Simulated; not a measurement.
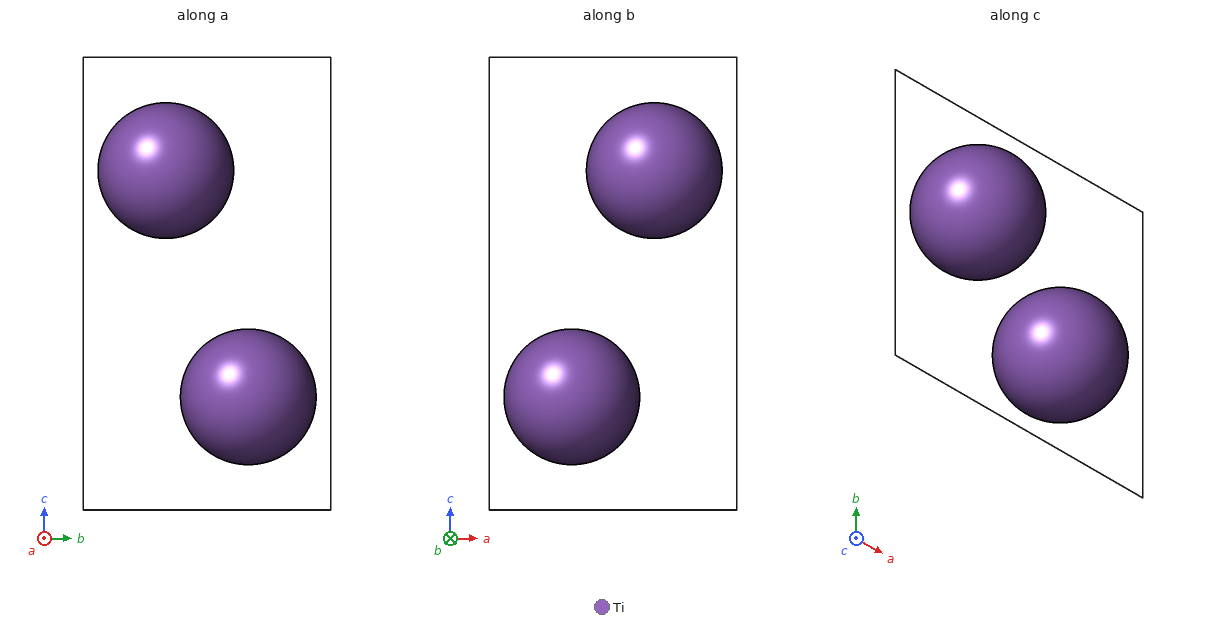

An orthographic spheres-only view of the structure, along the a axis, along the b axis and along the c axis. The conventional unit cell is outlined; an atom on or near a face, edge or corner is repeated at each equivalent position.

Lattice parameters: a = 2.937 Å, b = 2.937 Å, c = 4.656 Å, α = 90.00°, β = 90.00°, γ = 120.00°. Put a along x and b in the xy plane.

From the views, write a POSCAR file.

```
Ti
1.0
     2.937    0.000    0.000
    -1.469    2.544    0.000
     0.000    0.000    4.656
Ti
2
Direct
  0.6667 0.3333 0.7500
  0.3333 0.6667 0.2500
```

The structure comes from a structure type filled with this element by a generator (whether the element takes this form wasn't checked). Earlier steps of the study may have refined or changed the cell and positions. An electronic-structure calculation with the program was run on it.

Timing: a run of the calculation behind this (2 atoms in its input) needed 24 s on 2 threads of Intel Xeon 6975P-C (Granite Rapids), with a peak memory of 1.2 GiB. The host was shared with other jobs. The program was a development build.
